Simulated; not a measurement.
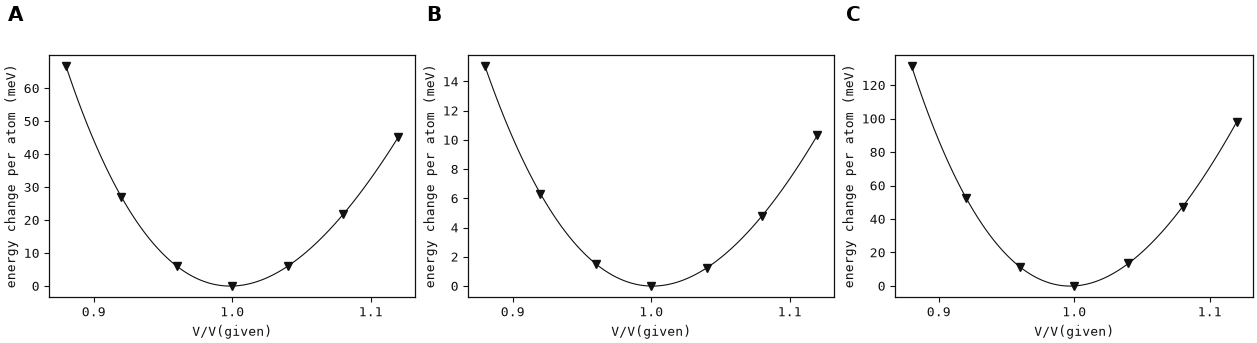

Each panel shows the energy change per atom against V/V(given) for one of these solids: Al, Pm-3m (No. 221), 19.7 Å³/atom; Li, P6_3/mmc (No. 194), 20.2 Å³/atom; V, P6/mmm (No. 191), 13.2 Å³/atom.

Computed with an electronic-structure code: plane-wave DFT, scalar-relativistic PAW made under PBE with cores redone for the functional, no dispersion; the given relaxed cell is scaled uniformly, energy at zero smearing counts from the unscaled cell, pressure at the given Fermi-Dirac smearing is positive in compression. Level: PBEsol, no spin polarisation.

**Match the panels to the solids.**

A is Al (energy change per atom from 0.00 meV to 66.62 meV, V0 19.68 Å³/atom, B0 61.3 GPa); B is Li (energy change per atom from 0.00 meV to 15.03 meV, V0 20.2 Å³/atom, B0 13.6 GPa); C is V (energy change per atom from 0 meV to 131 meV, V0 13.12 Å³/atom, B0 190 GPa).

Cost: 21 timed runs behind this (PBEsol equation of state) needed 0.54 to 1.8 s of wall time each (median 1.1 s), on 2 threads of Arm Neoverse V1 (where recorded). Some hosts were shared, so the times are rough. The program was a development build.
